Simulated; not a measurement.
Single-point calculation of Hg$_{2}$TeSe

Hg$_{2}$TeSe (R3m, 4 atoms in the cell), computed with DFT, PBE, plane waves, PAW, no spin polarisation.

The structure was built on a prototype by a generator; it need not be a known phase. The geometry comes from this level: r2SCAN (a point of a series of strains). It belongs to a series of runs on one base structure; here: hydrostatic strain +5.8%.

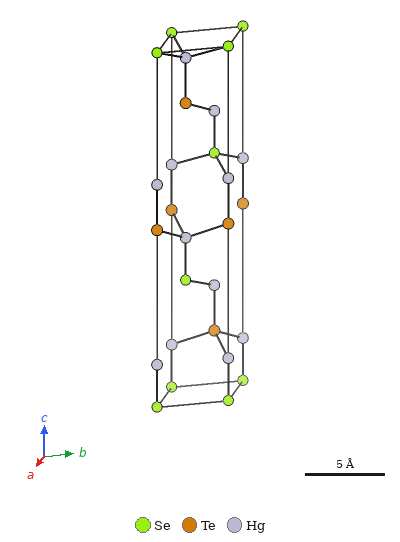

Fig. 1: The structure as given in the input (ball-and-stick view of the cell 3 times as large as that of the calculation, set on its symmetry axes, seen slightly off an axis).

Input file:
```yaml
crystal:
  lattice:
    - [2.3904840846, 1.3801466297, 7.7930404482]
    - [-2.3904840846, 1.3801466297, 7.7930404482]
    - [0.0, -2.7602932594, 7.7930404482]
  atoms:
    - { symbol: Se, position: [0.0010440786, 0.0010440786, 0.0010440786] }
    - { symbol: Te, position: [0.5001853455, 0.5001853455, 0.5001853455] }
    - { symbol: Hg, position: [0.628324572, 0.628324572, 0.628324572] }
    - { symbol: Hg, position: [0.1204460039, 0.1204460039, 0.1204460039] }
kpoints:
  mp_grid: { grid: [6, 6, 6] }
  band_path:
    path:
      - [0.0, 0.0, 0.0]
      - [-0.5, -0.5, -0.5]
      - [-0.5, -0.1875762481, -0.8124237519]
      - [-0.1875762481, 0.1875762481, -0.5]
      - [0.0, 0.0, -0.5]
      - [0.0, 0.343788124, -0.343788124]
      - [-0.343788124, 0.0, -0.656211876]
      - [-0.5, 0.0, -0.5]
      - [-0.1, -0.1, -0.1]
    npoints: 1
hamiltonian:
  xc: pbe
scf:
  occupations: { method: fermi_dirac, width: 0.02 }
  n_extra_bands: 5
output:
  forces: true
  stress: true
  eigenvalues: true
  write_density: true
  write_potential: true
  elf: true
  volumetric_format: npy
```

Run as:
```bash
dft run input.yaml --threads 4 --pin off --max-ram 3686MiB --backend cpu --events-out ev --progress --plain --runs-dir out
```

What the program printed:
```
basis.fft_grid_basis auto: the FFT boxes are laid along the combinations [[1, -1, 0], [0, 1, 0], [0, -1, 1]] of the cell's own vectors, 4.781, 8.267 and 4.781 Å long. The dense box has 32×60×32 points. Along the cell's own vectors, as sized, it would have 60×60×60, 3.52 times as many. Of the 6 symmetry operations that the crystal satisfies within crystal.symmetry.tolerance (time reversal apart; of a slab, those that keep its plane) the dense box along the cell's own vectors carries 6, and the one as laid loses 4 of those. basis.fft_grid_basis: typed keeps the cell's own vectors: state it where this run's energies or levels are differenced outside the engine with another run's, or held beside a run that keeps those vectors. Those combinations have planes normal to reciprocal vector 3, as the cell's own vectors have. Each planar average written beside output.write_density, output.write_potential has a row for each plane of the box: 32. The volumetric files lie along those combinations, not along the cell's own vectors: a cube or XSF file states them, and fields.json those of NumPy files.
scf.n_extra_bands = 5 over 36 filled bands (N_el = 72.0): the run solves 41 bands
Engine: dft, aarch64-unknown-linux-gnu
Pseudopotentials: kind: paw
Pseudopotential: Se, paw, valence charge 16, recommended cutoff 420 eV (normal), Se.paw
Pseudopotential: Te, paw, valence charge 16, recommended cutoff 420 eV (normal), Te.paw
Pseudopotential: Hg, paw, valence charge 20, recommended cutoff 420 eV (normal), Hg.paw
Functional definition: PBE
  parameter kappa = 0.804
  parameter beta = 0.06672455060314922
  exchange = pbe_x(kappa = kappa, mu = beta*pi^2/3)
  correlation = pbe_c(beta = beta)
Crystal: 4 atoms, lattice volume = 154.266 Å³
Basis set: ecut = 420 eV, 2961 PW (Γ), FFT grids on a1−a2, a2, −a2+a3, exchange–correlation on 64×120×64 points (8 copies of the dense FFT grid, shifted against one another)
Bands: 41, of which v1, the nominal top of the filled ones, is band 36 counted from 1 (35 counted from 0)
Symmetry: 6 space group operations
Space group: R3m (ITA 160), of the structure as read, at distance tolerance 5.4e-5 Å
k-points: 32 of 216 (time reversal used)
Non-local potential: Se, projectors of the file, l = 0: 2, l = 1: 2, l = 2: 3, l = 3: 1
Non-local potential: Te, projectors of the file, l = 0: 2, l = 1: 2, l = 2: 2, l = 3: 2
Non-local potential: Hg, projectors of the file, l = 0: 3, l = 1: 2, l = 2: 2, l = 3: 1
PAW form: soft (Blöchl's): semilocal exchange-correlation on the pseudo side does not see the compensation charge
PAW one-centre angular grid: Se, 590 points (default); XC on 64 Gauss nodes
PAW one-centre angular grid: Te, 590 points (default); XC on 64 Gauss nodes
PAW one-centre angular grid: Hg, 590 points (default); XC on 64 Gauss nodes
Initial density: superposition of atomic densities (neutral atoms: chi_scale 0, normalization atom), corrected by the library's trained network
Initial wavefunctions: pseudopotential atomic-orbital guess
Functional: x = pbe(κ = 0.804, μ = 0.2195149727645171), c = pbe(β = 0.06672455060314922)
SCF iter   1: F=—  HF=-40076.397598 eV  |F-HF|=—  |Δ(HF+E_count)|=         —  Δρ=1.49e-3  dr2=1.10e-2  ethr=1.77e-3  ⟨swp⟩=7.0  Hψ=4942  notcnv=0
preconditioner: auto → Resta (q_TF=auto, 2.403 Å⁻¹)  ε∞=5.1  [insulator: Δε(μ)=0.111 eV  Ē_g=8.913 eV  σ=0.020 eV  W_gap=0.63  n_scr=28 (ndim 8)  ℏωp=17.9 eV  f_vac=0.250  D(μ)=0.34/eV (n_scr^D=0)  ε∞_Penn≈5.1]
SCF iter   2: F=—  HF=-40076.398172 eV  |F-HF|=—  |Δ(HF+E_count)|=   5.74e-4  Δρ=6.95e-4  dr2=2.06e-3  ethr=1.53e-5  ⟨swp⟩=2.2  Hψ=2284  notcnv=0  defer=27
SCF iter   3: F=—  HF=-40076.398265 eV  |F-HF|=—  |Δ(HF+E_count)|=   9.36e-5  Δρ=2.39e-4  dr2=2.68e-4  ethr=2.86e-6  ⟨swp⟩=2.0  Hψ=1932  notcnv=0  defer=27
SCF iter   4: F=—  HF=-40076.398403 eV  |F-HF|=—  |Δ(HF+E_count)|=   1.38e-4  Δρ=1.05e-4  dr2=3.51e-5  ethr=3.73e-7  ⟨swp⟩=2.0  Hψ=1992  notcnv=0  defer=27
SCF iter   5: F=—  HF=-40076.398487 eV  |F-HF|=—  |Δ(HF+E_count)|=   8.38e-5  Δρ=3.86e-5  dr2=6.72e-6  ethr=4.87e-8  ⟨swp⟩=2.0  Hψ=2145  notcnv=0  defer=27
SCF iter   6: F=—  HF=-40076.398494 eV  |F-HF|=—  |Δ(HF+E_count)|=   6.66e-6  Δρ=2.08e-5  dr2=9.34e-7  ethr=9.33e-9  ⟨swp⟩=2.0  Hψ=2183  notcnv=0  defer=27
SCF iter   7: F=-40076.398495 eV  HF=-40076.398495 eV  |F-HF|=1.53e-7  |Δ(HF+E_count)|=   1.27e-6  Δρ=5.47e-6  dr2=7.83e-8  ethr=1.39e-10  ⟨swp⟩=11.6  Hψ=10162  notcnv=0
SCF 1 converged in 7 iterations: F = -40076.398495 eV  dr2 = 7.83e-8
  greatest PAW one-centre occupation: 1.000 electrons in one spin orbital (limit 2), on the Hg atom at site 3 (counted from 0), in its partial waves of l = 0
NSCF: frozen V_eff on 9 k-points
SCF converged after 7 iterations
Free energy (F): -40076.398495 eV
Harris-Foulkes:  -40076.398495 eV  (|F-HF|=1.53e-7)
Internal energy: -40076.397980 eV  (E = F + TS)
E sigma→0 (E₀):  -40076.398238 eV
Entropy (-TS):   -0.000516 eV (-0.129 meV/atom)
Fermi energy:    5.699775 eV
--- Per-component energies (eV) ---
  E_band       = -1821.353406
  E_kinetic    = 1498.273007
  E_local      = -11596.969499  (includes V_loc(G=0)·N_el)
  E_nonlocal   = -758.893955
  E_hartree    = 5400.674089
  E_xc         = -664.507300
  E_vxc        = -720.233084  (∫ρ·V_xc dr)
  E_paw        = -26463.403120  (= ΣΔE_a)
  E_vpaw       = -1044.892411  (= ΣTr[D̂ρ^β])
  E_aug_tail   = 0.001101  (compensation charges beyond the density's cutoff)
  E_ewald      = -7491.572303
  E_smearing   = -0.000516  (= −TS)
  E_closure    = 0.000000  (closes the sum)
  Σ components = -40076.398495   (vs F -40076.398495, Δ=0.00e0)
--- Forces (eV/Å), atoms counted from 1 ---
  atom   1  Se    -0.00000000     0.00000000    -0.02133090
  atom   2  Te     0.00000000     0.00000000     0.00089354
  atom   3  Hg     0.00000000    -0.00000000     0.00126839
  atom   4  Hg     0.00000000     0.00000000     0.01919250
  max |Σ_I F_I| component: 2.35e-5 eV/Å
--- Stress (GPa, compression-positive) ---
       -3.510566       0.000000      -0.000000
        0.000000      -3.510566       0.000000
       -0.000000      -0.000000      -3.639138
  P = ⅓ Tr σ = -3.5534 GPa (-35.534 kbar)
--- Band table (eV; the first three rows and the last of 32) ---
  k-point 0: bands = ["-108.4366", "-108.3569", "-56.8966", "-56.8966", "-56.8906", "-56.8311", "-56.8136", "-56.8136", "-41.4789", "-41.4776", "-41.4776", "-41.4763", "-41.4763", "-30.5086", "-30.5004", "-30.5004", "-30.4790", "-30.4790", "-6.4630", "-4.9043", "-0.6488", "-0.6335", "-0.6335", "-0.4980", "-0.4980", "-0.2971", "-0.2971", "-0.2212", "-0.2212", "-0.1058", "1.3473", "4.3496", "4.8753", "4.8753", "5.5310", "5.6892", "5.6892", "6.6006", "10.6247", "10.6247", "10.7053"]
  k-point 1: bands = ["-108.4366", "-108.3569", "-56.8967", "-56.8966", "-56.8906", "-56.8311", "-56.8137", "-56.8137", "-41.4789", "-41.4776", "-41.4776", "-41.4763", "-41.4763", "-30.5086", "-30.5004", "-30.5004", "-30.4790", "-30.4789", "-6.4259", "-4.8438", "-0.6259", "-0.6046", "-0.5931", "-0.4808", "-0.4674", "-0.3096", "-0.2962", "-0.2362", "-0.2208", "-0.0791", "1.4121", "3.5060", "4.2215", "4.7289", "5.2941", "5.4206", "6.2623", "7.4393", "10.0808", "10.7835", "11.0252"]
  k-point 2: bands = ["-108.4366", "-108.3569", "-56.8967", "-56.8967", "-56.8906", "-56.8311", "-56.8137", "-56.8137", "-41.4789", "-41.4776", "-41.4776", "-41.4763", "-41.4763", "-30.5086", "-30.5005", "-30.5004", "-30.4790", "-30.4788", "-6.3503", "-4.7175", "-0.5708", "-0.5458", "-0.5039", "-0.4170", "-0.4155", "-0.3167", "-0.2911", "-0.2431", "-0.2081", "-0.0081", "1.4184", "2.3956", "3.6370", "4.4698", "4.6715", "4.9430", "7.1197", "7.9097", "9.8202", "10.3328", "11.6116"]
  k-point 31: bands = ["-108.4366", "-108.3569", "-56.8966", "-56.8966", "-56.8906", "-56.8311", "-56.8137", "-56.8137", "-41.4789", "-41.4776", "-41.4776", "-41.4763", "-41.4763", "-30.5087", "-30.5004", "-30.5004", "-30.4790", "-30.4790", "-6.4518", "-4.9231", "-0.6105", "-0.6105", "-0.5429", "-0.5081", "-0.5081", "-0.4594", "-0.3068", "-0.3068", "-0.2286", "-0.2286", "2.5977", "2.7838", "5.0087", "5.0087", "5.5149", "5.5149", "6.1997", "6.7287", "10.2746", "10.9242", "10.9550"]
```

File rho_z.tsv:
```
# z_ang	rho[e/angstrom^3]
# format = dft-planar-average/11
# lattice	2.390484085	1.380146630	7.793040448
# lattice	-2.390484085	1.380146630	7.793040448
# lattice	0.000000000	-2.760293259	7.793040448
# sites	4
# site	34	0.000000000	0.000000000	0.024409640
# site	52	0.000000000	0.000000000	11.693893887
# site	80	0.000000000	0.000000000	14.689676413
# site	80	0.000000000	0.000000000	2.815921741
0.000000	7.688508e-1
0.258358	8.022058e-1
0.516716	7.574650e-1
0.775073	6.925994e-1
1.033431	6.301874e-1
1.291789	5.605282e-1
1.550147	4.768088e-1
1.808504	3.851627e-1
2.066862	2.988265e-1
2.325220	2.311971e-1
2.583578	1.932176e-1
2.841935	1.946577e-1
3.100293	2.382569e-1
3.358651	3.172395e-1
3.617009	4.206663e-1
3.875366	5.311359e-1
4.133724	6.264123e-1
4.392082	6.896417e-1
4.650440	7.136631e-1
4.908797	7.002026e-1
5.167155	6.553380e-1
5.425513	5.865494e-1
5.683871	5.021377e-1
5.942228	4.096843e-1
6.200586	3.197424e-1
6.458944	2.455655e-1
6.717302	1.982295e-1
6.975659	1.865044e-1
7.234017	2.171803e-1
7.492375	3.017736e-1
7.750733	4.506546e-1
8.009090	6.329895e-1
```

File v_z.tsv:
```
# z_ang	v_es[eV]	v_tot[eV]
# format = dft-planar-average/11
# xc	pbe
# density_cutoff_ev	1680
# datasets	Se=:simpson_from_first_knot:soft	Te=:simpson_from_first_knot:soft	Hg=:simpson_from_first_knot:soft
# lattice	2.390484085	1.380146630	7.793040448
# lattice	-2.390484085	1.380146630	7.793040448
# lattice	0.000000000	-2.760293259	7.793040448
# sites	4
# site	34	0.000000000	0.000000000	0.024409640
# site	52	0.000000000	0.000000000	11.693893887
# site	80	0.000000000	0.000000000	14.689676413
# site	80	0.000000000	0.000000000	2.815921741
0.000000	5.050657e0	-3.116101e0
0.258358	4.647639e0	-3.638759e0
0.516716	4.387344e0	-3.954634e0
0.775073	4.276552e0	-4.055755e0
1.033431	4.322494e0	-3.945994e0
1.291789	4.553557e0	-3.613340e0
1.550147	4.978152e0	-3.056570e0
1.808504	5.510147e0	-2.368620e0
2.066862	5.952184e0	-1.771414e0
2.325220	6.233389e0	-1.357032e0
2.583578	6.466707e0	-1.030173e0
2.841935	6.704056e0	-7.699129e-1
3.100293	6.907681e0	-6.319566e-1
3.358651	7.010333e0	-6.733359e-1
3.617009	6.961899e0	-9.143447e-1
3.875366	6.730017e0	-1.349141e0
4.133724	6.309014e0	-1.956165e0
4.392082	5.731828e0	-2.683036e0
4.650440	5.092645e0	-3.413292e0
4.908797	4.532515e0	-3.989927e0
5.167155	4.192854e0	-4.269297e0
5.425513	4.169050e0	-4.172394e0
5.683871	4.488137e0	-3.702290e0
5.942228	5.083181e0	-2.945416e0
6.200586	5.772003e0	-2.092695e0
6.458944	6.315323e0	-1.399143e0
6.717302	6.650984e0	-9.426054e-1
6.975659	6.841157e0	-6.805272e-1
7.234017	6.844580e0	-6.861796e-1
7.492375	6.588626e0	-1.046141e0
7.750733	6.120721e0	-1.685975e0
8.009090	5.567715e0	-2.430177e0
```

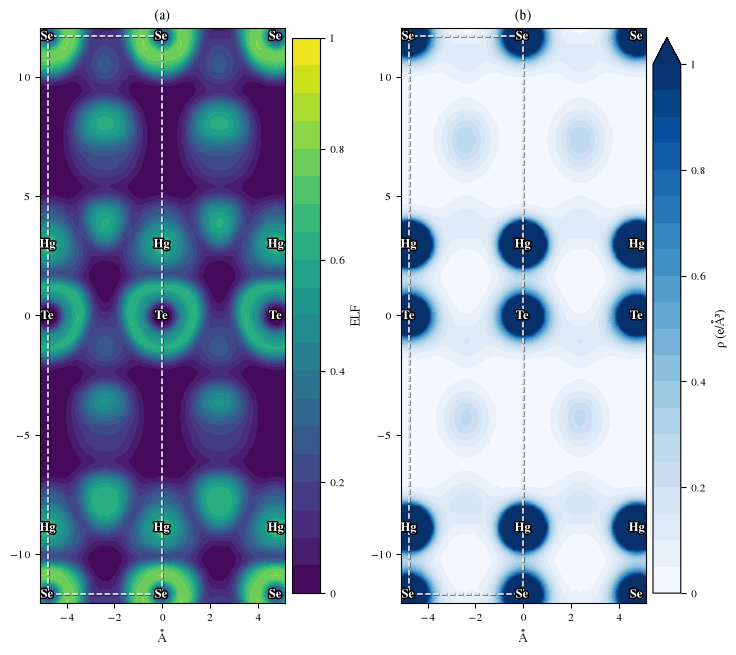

Fig. 2: (a) ELF; (b) valence charge density (pseudo) on the (100) plane of the conventional cell. Atoms in the plane: Se, Te and Hg. Hg–Se (2.79 Å): ρ is about 0.33 e/Å³ halfway; the ELF peaks at about 0.80 in the valence shell of Se, 0.8 Å from its nucleus, and drops to about 0.20 between the two atoms. Away from the nuclei the density in this plane falls to 0.004 e/Å³ at its lowest. The strong features right at Hg lie inside the PAW spheres (semicore, d or f shells) and say nothing about bonding. Core electrons are frozen (PAW), so the fields are smoothed inside the atomic spheres.

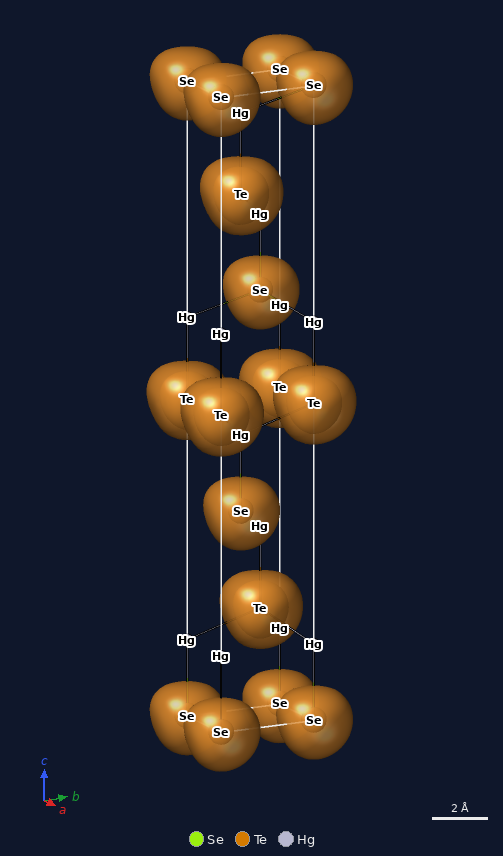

Fig. 3: Isosurface of the ELF at 0.55 (orange), seen slightly off an axis. Core shells and regions of very low density are left out. Sticks mark near contacts. The outline is the cell set on symmetry axes. Values along the shortest contacts: Hg–Se (2.79 Å): the ELF peaks at about 0.80 in the valence shell of Se, 0.8 Å from its nucleus, and drops to about 0.20 between the two atoms. Hg–Te (2.97 Å): the ELF peaks at about 0.65 in the valence shell of Te, 1.2 Å from its nucleus, and drops to about 0.25 between the two atoms.

Key numbers:

```csv
quantity,value
outcome,converged
space group (tolerance 0.01 Å),R3m (160)
electrons treated,72
free energy,−40076.3985 eV
Fermi energy,5.700 eV
band gap,none (metallic)
pressure,−3.55 GPa
largest force (length of the vector),0.021 eV/Å
hardware,"4 threads of an Arm (aarch64) CPU, shared host"
wall time,9.1 s (CPU time 34 s)
peak memory,0.53 GiB
```

Remarks:

Spin–orbit coupling is left out, which matters for Hg.
